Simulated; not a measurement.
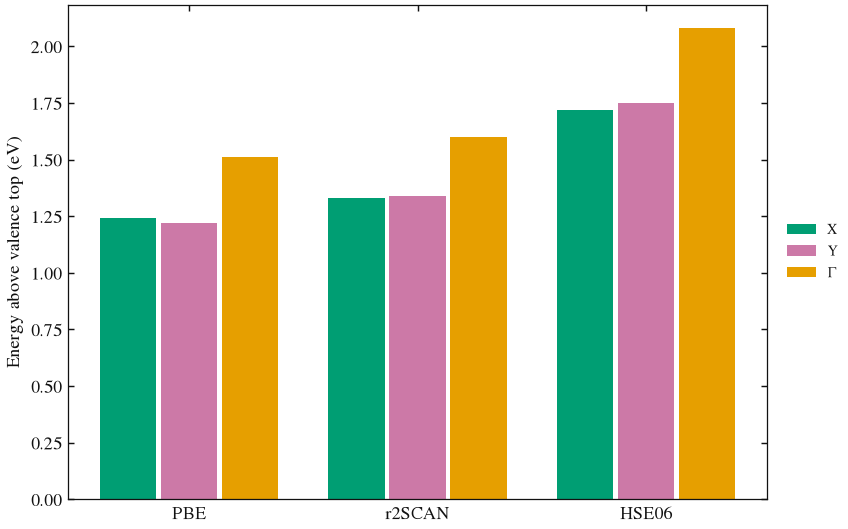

Lowest conduction level at each named k point, counted from the valence-band top at Γ, by several methods on one cell of Mo$_{3}$WSe$_{8}$, space group Pmm2 (No. 25), 12 atoms in the cell, relaxed with r2SCAN+rVV10; a = 3.30 Å, b = 13.10 Å, c = 5.72 Å, α = 90.00°, β = 90.00°, γ = 90.00°. All runs are without spin-orbit coupling and carry no moments. In reduced coordinates of the cell that was run, X is (−0.5, 0, 0) and Y is (0, 0, −0.5). The smallest gap lies off these points.

```csv
method,program,X (eV),Y (eV),Γ (eV)
PBE,unnamed code,1.24,1.22,1.51
r2SCAN,unnamed code,1.33,1.34,1.60
HSE06,unnamed code,1.72,1.75,2.08
```

One method is left out: PBE0. Predict its row. It was run as: PBE0, built-in PAW set, 4×2×4 k mesh, 420 eV cutoff, fixed occupations.

Answer. PBE0 keeps the long-range exact exchange that HSE06 screens off, so it lies above HSE06, here by 0.66 eV at X. PBE0 gives 2.38 eV at X, 2.42 eV at Y and 2.76 eV at Γ, which is +1.14 eV from PBE at X.

Does PBE0 shift these levels rigidly from PBE?

Answer. The shifts are +1.14 eV at X, +1.20 eV at Y and +1.25 eV at Γ, and at points that aren't plotted +1.25 eV (Z), +1.25 eV (T), +1.26 eV (S), +1.18 eV (U) and +1.26 eV (R): over the named points that both runs hold, a spread of 0.12 eV on a mean of 1.22 eV, so one shift describes them well.

How do the methods rank at X?

Answer. From low to high: PBE 1.24, r2SCAN 1.33, HSE06 1.72, PBE0 2.38 eV.

Settings. PBE: built-in PAW set, 8×2×4 k mesh, 420 eV cutoff, Fermi-Dirac smearing of 0.02 eV. r2SCAN: built-in PAW set, 8×2×4 k mesh, 500 eV cutoff, fixed occupations. HSE06: built-in PAW set, 4×2×4 k mesh, 420 eV cutoff, fixed occupations.

Spin-orbit coupling is left out, which matters for W, Mo and Se. The cell was built by a generator and needn't be a form met in nature. r2SCAN, HSE06 and PBE0: the PAW data sets were made with another functional. LDA, GGA and most meta-GGA functionals understate gaps. HSE06 and PBE0: the k mesh is coarse, so the values aren't converged, least of all with exact exchange. Over all k points computed the smallest gap is 0.90 eV in PBE, 1.02 eV in r2SCAN, 1.40 eV in HSE06 and 2.05 eV in PBE0, from the valence top at Γ to the conduction bottom at a point off the named ones. In reduced coordinates of the cell that was run, Z is (0, −0.5, 0), T is (0, −0.5, −0.5), S is (−0.5, 0, −0.5), U is (−0.5, −0.5, 0) and R is (−0.5, −0.5, −0.5).

Wall times with 12 atoms in the input: PBE band structure, 9.4 s; r2SCAN single point, 21 s; HSE06 single point, 2.7 min; PBE0 single point, 4.4 min. They ran on one NVIDIA H100 GPU, with 2 threads of AMD EPYC 7R13 (Zen 3). Each time covers all that its run computed. The hosts were shared with other jobs. The program was a development build.
